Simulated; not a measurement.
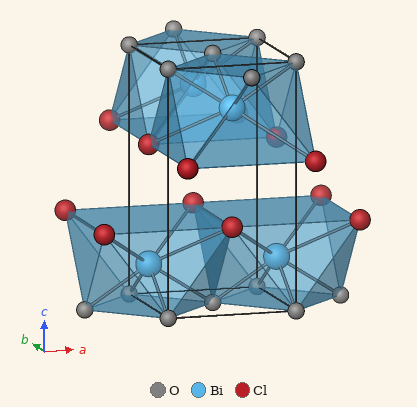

Crystal structure, polyhedral style, seen slightly off an axis. The conventional unit cell is drawn as a box. A few atoms beyond the faces are included.

BiClO, PbFCl type, space group P4/nmm (No. 129), a = 3.887 Å, b = 3.887 Å, c = 7.375 Å, α = 90.00°, β = 90.00°, γ = 90.00°. It goes back to a structure type filled with these elements by a generator (whether the compound takes this form wasn't checked). Earlier steps of the study may have refined or changed the cell and positions. It was run through an electronic-structure code as a DFT input.

This one geometry was computed with an electronic-structure code (DFT, plane waves, PAW) at six levels of theory: PBE, dielectric-dependent PBE0 (fraction 1/eps_inf of PBE), HSE06, PBE with spin-orbit coupling, LDA and r2SCAN.

Which level gives the highest pressure at this volume, and what does that say about its equilibrium volume?

Highest: PBE (4.1 GPa) and PBE with spin-orbit coupling (4.5 GPa), which points to the largest equilibrium volume. Lowest, with the smallest volume: LDA (-3.1 GPa). Levels within 0.5 GPa of each other can't be told apart.

How does the band gap change with the level of theory?

PBE with spin-orbit coupling: a gap of 2.30 eV, indirect; LDA: a gap of 2.47 eV, indirect; PBE: a gap of 2.61 eV, indirect; r2SCAN: a gap of 3.02 eV, indirect; HSE06: a gap of 3.58 eV, indirect; dielectric-dependent PBE0 (fraction 1/eps_inf of PBE): a gap of 3.70 eV, indirect.

Collect the results in a table.

| level | cutoff (eV) | k-mesh of the run's cell | gap (eV) | pressure (GPa) |
| --- | --- | --- | --- | --- |
| PBE | 420 | 6×6×4 | 2.61 | 4.1 |
| dielectric-dependent PBE0 (fraction 1/eps_inf of PBE) | 420 | 4×4×2 | 3.70 | 1.6 |
| HSE06 | 420 | 4×4×2 | 3.58 | 0.4 |
| PBE with spin-orbit coupling | 420 | 6×6×4 | 2.30 | 4.5 |
| LDA | 420 | 6×6×4 | 2.47 | -3.1 |
| r2SCAN | 500 | 6×6×4 | 3.02 | 1.3 |

Gaps are taken on the k-mesh, the band path or extra points of each run.

Timing: 6 timed runs behind this (inputs of 6 atoms) took 2.5 to 53 s of wall time each (median 11 s), on 4 threads of Arm Neoverse V1. Among them: LDA single point, 2.5 s; PBE band structure, 3.7 s; r2SCAN single point, 5.1 s; HSE06 single point, 39 s. Launch command: `dft run input.yaml --threads 4 --pin off --max-ram 7372MiB --backend cpu --events-out ev --progress --plain --runs-dir out`. The times give a sense of scale, and aren't a controlled comparison. The hosts were shared, so the times are rough. The program was a development build.
